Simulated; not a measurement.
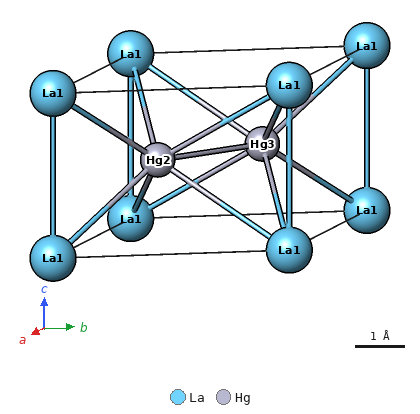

**Figure 1.** The structure (ball-and-stick view of the cell of the calculation, set on other vectors, seen slightly off an axis; atoms are numbered from 1 in the order of the input).

# LaHg2: a failed or faulty run and its cure

System: LaHg2 (3 atoms in the cell, total charge +0.5).
Method of the first run: DFT, PBEsol, plane waves, PAW, no spin polarisation.

The structure was built on a prototype by a generator; it need not be a known phase. Some settings of this run were made unusual or wrong on purpose. Text and figures count atoms from 1; the logs count them from 0 in places.

**Input, the first run**
```yaml
crystal:
  lattice:
    - [5.0032591709, 0.0, 0.0]
    - [-2.5016295854, 5.5555537829, 0.0]
    - [2.5016295854, 3.3794023929, 2.711842771]
  atoms:
    - { symbol: La, position: [0.0, 0.0, 0.0] }
    - { symbol: Hg, position: [0.8333333333, 0.5, 0.8333333333] }
    - { symbol: Hg, position: [0.1666666667, 0.5, 0.1666666667] }
basis:
  ecutwfc: 420
kpoints:
  mp_grid: { grid: [8, 6, 13] }
hamiltonian:
  xc: pbesol
scf:
  occupations: { method: gaussian, width: 0.1 }
  max_iter: 60
output:
  forces: true
  eigenvalues: true
  stress: true
total_charge: 0.5
```

Launched with:
```bash
dft run input.yaml --threads 4 --pin off --max-ram 10240MiB --backend cpu --events-out ev --progress --plain --runs-dir out
```

Hardware: 4 threads of Arm Neoverse V1, 24 GiB of memory available, shared host.

**Output, shortened to warnings, some set-up lines, iterations and results (the first run)**
```
Warning: crystal.symmetry: narrowed to the stabiliser of the k-point mesh — unitary ops 24 → 2; excluded 22 operations that carry a point of the 8×6×13 mesh (shift [0, 0, 0]) off the mesh (the run samples exactly the mesh kpoints.mp_grid names, as under crystal.symmetry.detect: false, and its converged state has the mesh's symmetry, not the crystal's; ε∞, the Born charges and the force constants …
Basis set: ecut = 420 eV, 1481 PW (Γ), exchange–correlation on 72×90×72 points (8 copies of the dense FFT grid, shifted against one another)
Symmetry: 2 space group operations
k-points: 314 of 624
Initial density: superposition of atomic densities (neutral atoms scaled as one to the charged cell's electrons: chi_scale 0, normalization atom), corrected by the library's trained network
[...]
SCF iter   1: F=—  HF=-33507.329237 eV  |F-HF|=—  |Δ(HF+E_count)|=         —  Δρ=4.48e-2  dr2=2.35e0  ethr=1.77e-3  ⟨swp⟩=4.6  Hψ=33266  notcnv=0
SCF iter   2: F=—  HF=-33506.726509 eV  |F-HF|=—  |Δ(HF+E_count)|=   6.03e-1  Δρ=1.54e-2  dr2=4.35e-1  ethr=1.77e-3  ⟨swp⟩=2.2  Hψ=17930  notcnv=0  defer=351
SCF iter   3: F=—  HF=-33506.624068 eV  |F-HF|=—  |Δ(HF+E_count)|=   1.02e-1  Δρ=4.80e-3  dr2=2.21e-2  ethr=8.60e-4  ⟨swp⟩=2.4  Hψ=16917  notcnv=0  defer=328
SCF iter   4: F=—  HF=-33506.622880 eV  |F-HF|=—  |Δ(HF+E_count)|=   1.19e-3  Δρ=9.91e-4  dr2=1.41e-3  ethr=4.37e-5  ⟨swp⟩=2.1  Hψ=19785  notcnv=0  defer=322
SCF iter   5: F=—  HF=-33506.622577 eV  |F-HF|=—  |Δ(HF+E_count)|=   3.03e-4  Δρ=2.96e-4  dr2=8.86e-5  ethr=2.79e-6  ⟨swp⟩=2.5  Hψ=15791  notcnv=0  defer=322
SCF iter   6: F=—  HF=-33506.622572 eV  |F-HF|=—  |Δ(HF+E_count)|=   4.46e-6  Δρ=8.34e-5  dr2=9.66e-6  ethr=1.75e-7  ⟨swp⟩=2.4  Hψ=15814  notcnv=0  defer=324
SCF iter   7: F=—  HF=-33506.622571 eV  |F-HF|=—  |Δ(HF+E_count)|=   1.23e-6  Δρ=2.31e-5  dr2=8.66e-7  ethr=1.91e-8  ⟨swp⟩=2.3  Hψ=16620  notcnv=0  defer=324
SCF iter   8: F=-33506.622571 eV  HF=-33506.622571 eV  |F-HF|=1.28e-9  |Δ(HF+E_count)|=   1.36e-7  Δρ=3.50e-6  dr2=9.22e-9  ethr=1.98e-10  ⟨swp⟩=9.6  Hψ=48640  notcnv=0
SCF 1 converged in 8 iterations: F = -33506.622571 eV  dr2 = 9.22e-9
SCF converged after 8 iterations
Free energy (F): -33506.622571 eV
Harris-Foulkes:  -33506.622571 eV  (|F-HF|=1.28e-9)
Internal energy: -33506.612661 eV  (E = F + TS)
E sigma→0 (E₀):  -33506.617616 eV
Entropy (-TS):   -0.009909 eV (-3.303 meV/atom)
Fermi energy:    15.001815 eV
--- Per-component energies (eV) ---
  E_band       = -791.690870
  E_kinetic    = 1393.064559
  E_local      = -5911.872636  (includes V_loc(G=0)·N_el)
  E_nonlocal   = 243.841771
  E_hartree    = 2549.183896
  E_xc         = -573.872534
  E_vxc        = -667.633104  (∫ρ·V_xc dr)
  E_paw        = -24926.320270  (= ΣΔE_a)
  E_vpaw       = -947.456949  (= ΣTr[D̂ρ^β])
  E_aug_tail   = 0.001775  (compensation charges beyond the density's cutoff)
  E_ewald      = -6281.466034
  E_core_change = 0.826812  (= ΣΔE_core)
  E_smearing   = -0.009909  (= −TS)
  E_closure    = -0.000000  (closes the sum)
  E_deformation_potential = 10.493837  (in the stress; not in F)
  Σ components = -33506.622571   (vs F -33506.622571, Δ=0.00e0)
--- Forces (eV/Å), atoms counted from 1 ---
  atom   1  La     0.00000000     0.00000000     0.00000000
  atom   2  Hg    -0.00145447     0.00164154     0.00436293
  atom   3  Hg     0.00145447    -0.00164154    -0.00436293
  max |Σ_I F_I| component: 0.00e0 eV/Å
--- Stress (GPa, compression-positive) ---
        2.511104      -0.025593       0.041440
       -0.025593       3.010661      -0.735034
        0.041440      -0.735034       3.258644
  P = ⅓ Tr σ = 2.9268 GPa (29.268 kbar)
```

What should be changed in this input?

Answer. The input was spoiled on purpose: a charge that the system can't hold (`total_charge`). So large a charge makes the cell unphysical, and its energy depends on the uniform background. The run converged all the same; its numbers are those of the faulty input and shouldn't be used. Warnings of the run: the k-point mesh lowers the symmetry that the run can use.

A run of the same system that converges differs from this input as follows (lines with − go, lines with + come):
```diff
-  max_iter: 60
-total_charge: 0.5
```

**Output, shortened to warnings, some set-up lines, iterations and results (the second run)**
```
Warning: crystal.symmetry: narrowed to the stabiliser of the k-point mesh — unitary ops 24 → 2; excluded 22 operations that carry a point of the 8×6×13 mesh (shift [0, 0, 0]) off the mesh (the run samples exactly the mesh kpoints.mp_grid names, as under crystal.symmetry.detect: false, and its converged state has the mesh's symmetry, not the crystal's; ε∞, the Born charges and the force constants …
Basis set: ecut = 420 eV, 1481 PW (Γ), exchange–correlation on 72×90×72 points (8 copies of the dense FFT grid, shifted against one another)
Symmetry: 2 space group operations
k-points: 314 of 624
Initial density: superposition of atomic densities (neutral atoms: chi_scale 0, normalization atom), corrected by the library's trained network
[...]
SCF iter   1: F=—  HF=-33499.084854 eV  |F-HF|=—  |Δ(HF+E_count)|=         —  Δρ=4.33e-3  dr2=2.46e-2  ethr=1.77e-3  ⟨swp⟩=4.5  Hψ=32862  notcnv=0
SCF iter   2: F=—  HF=-33499.080533 eV  |F-HF|=—  |Δ(HF+E_count)|=   4.32e-3  Δρ=2.43e-3  dr2=9.07e-3  ethr=4.82e-5  ⟨swp⟩=2.7  Hψ=18744  notcnv=0
SCF iter   3: F=—  HF=-33499.078133 eV  |F-HF|=—  |Δ(HF+E_count)|=   2.40e-3  Δρ=3.75e-4  dr2=1.98e-4  ethr=1.78e-5  ⟨swp⟩=2.1  Hψ=11227  notcnv=0
SCF iter   4: F=—  HF=-33499.078075 eV  |F-HF|=—  |Δ(HF+E_count)|=   5.80e-5  Δρ=1.66e-4  dr2=2.99e-5  ethr=3.88e-7  ⟨swp⟩=2.1  Hψ=17045  notcnv=0
SCF iter   5: F=—  HF=-33499.078068 eV  |F-HF|=—  |Δ(HF+E_count)|=   6.90e-6  Δρ=3.71e-5  dr2=1.53e-6  ethr=5.87e-8  ⟨swp⟩=2.1  Hψ=14731  notcnv=0  defer=4
SCF iter   6: F=-33499.078068 eV  HF=-33499.078068 eV  |F-HF|=5.38e-9  |Δ(HF+E_count)|=   1.34e-7  Δρ=9.84e-6  dr2=7.60e-8  ethr=1.96e-10  ⟨swp⟩=7.5  Hψ=51893  notcnv=0
SCF 1 converged in 6 iterations: F = -33499.078068 eV  dr2 = 7.60e-8
SCF converged after 6 iterations
Free energy (F): -33499.078068 eV
Harris-Foulkes:  -33499.078068 eV  (|F-HF|=5.38e-9)
Internal energy: -33499.067350 eV  (E = F + TS)
E sigma→0 (E₀):  -33499.072709 eV
Entropy (-TS):   -0.010718 eV (-3.573 meV/atom)
Fermi energy:    15.175218 eV
--- Per-component energies (eV) ---
  E_band       = -787.828745
  E_kinetic    = 1401.388501
  E_local      = -5905.671878  (includes V_loc(G=0)·N_el)
  E_nonlocal   = 245.140547
  E_hartree    = 2547.186052
  E_xc         = -578.957467
  E_vxc        = -674.295730  (∫ρ·V_xc dr)
  E_paw        = -24927.515661  (= ΣΔE_a)
  E_vpaw       = -948.766652  (= ΣTr[D̂ρ^β])
  E_aug_tail   = 0.001776  (compensation charges beyond the density's cutoff)
  E_ewald      = -6281.466034
  E_core_change = 0.826812  (= ΣΔE_core)
  E_smearing   = -0.010718  (= −TS)
  E_closure    = -0.000000  (closes the sum)
  Σ components = -33499.078068   (vs F -33499.078068, Δ=0.00e0)
--- Forces (eV/Å), atoms counted from 1 ---
  atom   1  La     0.00000000     0.00000000     0.00000000
  atom   2  Hg     0.00181006     0.00734194     0.00488808
  atom   3  Hg    -0.00181006    -0.00734194    -0.00488808
  max |Σ_I F_I| component: 0.00e0 eV/Å
--- Stress (GPa, compression-positive) ---
       -0.102258      -0.048952       0.003544
       -0.048952      -0.022116      -0.084052
        0.003545      -0.084052       0.057153
  P = ⅓ Tr σ = -0.0224 GPa (-0.224 kbar)
```

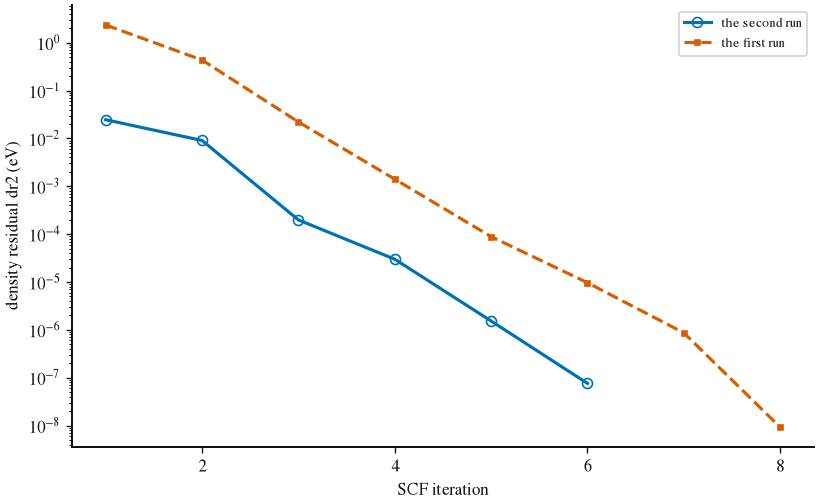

**Figure 2.** Convergence of the two runs: density residual dr2 against the SCF iteration. The second run takes 6 iterations in all, and the first run takes 8.

**The two runs side by side**

```tsv
quantity	the first run	the second run
outcome	converged	converged
free energy per atom (eV)	−11168.8742	−11166.3594
energy per atom, smearing taken to zero (eV)	−11168.8725	−11166.3576
gap on the mesh (eV)	0.00	0.00
pressure (GPa)	2.93	−0.02
largest force (eV/Å)	0.005	0.009
SCF iterations	8	6
irreducible k-points	314	314
plane waves at Γ	1481	1481
wall time (shared host)	11 s	9.4 s
```

The total energies belong to different systems, so their difference says nothing on which is more stable or more accurate. The pressure goes from 2.93 to −0.02 GPa. A charged cell is computed with a uniform neutralising background, so its energy and pressure depend on the cell and aren't those of a real crystal. The SCF takes 6 iterations against 8.

Notes on the second run: The program warns: the k-point mesh lowers the symmetry that the run can use. Spin–orbit coupling is left out, which matters for Hg.
